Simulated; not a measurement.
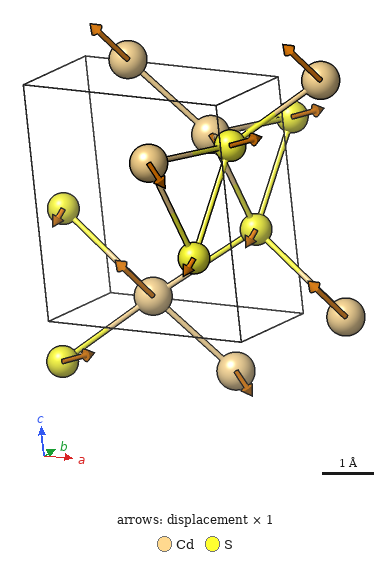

This is a relaxation of solid CdS (a generated structure, set up in P1) (coarse preliminary run). The starting structure is drawn; orange arrows show the displacements (the part carried along by the change of the cell is left out), at their true length.

Style: ball-and-stick. Shown: the cell of the calculation, slightly off an axis.

All numbers below come from DFT PBE, scalar-relativistic, plane waves, PAW. Settings: plane-wave cutoff 420 eV; k-point mesh 4 × 4 × 4; occupations gaussian; smearing width 0.1 eV; no spin polarisation; cell and atoms relaxed; force threshold 0.04 eV/Å; at most 70 steps.

Q: Which element moves most?

A: Cadmium: up to 1.25 Å, against 0.80 Å for sulfur.

Q: What did the optimiser do to the structure, and how much energy did it gain?

A: The energy falls by 1241 meV per atom in 17 accepted moves (19 points after the start). Largest force component: 5.6 eV/Å at the start, 0.0053 eV/Å at the end. The pressure goes from 22.14 to 0.08 GPa. At 2 points the geometry stayed and the basis and grid were re-selected for the new cell (energy shift of 36.9 meV per atom at most each time). The largest move relative to the cell is that of a Cd atom, 1.25 Å roughly along [−2 −2 1]. By element the largest moves are Cd 1.25 Å, S 0.80 Å. The volume changes by +14.5 %, with a 4.141 → 4.207 Å (+1.6 %), b 4.470 → 4.200 Å (−6.0 %), c 5.275 → 6.795 Å (+28.8 %), α 110.1° → 90.5°, β 90.2° → 89.7°, γ 97.0° → 119.9°. Near-neighbour distances that change, for instance: Cd–S 4.791 → 2.567 Å, Cd–Cd 2.234 → 4.181 Å, S–S 2.404 → 4.164 Å, Cd–S 3.559 → 2.567 Å. New near contacts form: Cd–S (3.56 → 2.57 Å), Cd–S (4.79 → 2.57 Å). Near contacts open: Cd–Cd (2.23 → 4.18 Å). Bond angles that change, for instance: S–Cd–S 60.2° → 108.5°, S–Cd–S 145.4° → 108.7°, Cd–S–Cd 142.8° → 108.3°. The space group, which depends on the tolerance, stays P1 (No. 1). The run took 3.5 min on 1 thread of Arm Neoverse V1, with other jobs on the host, peak memory 0.38 GiB.
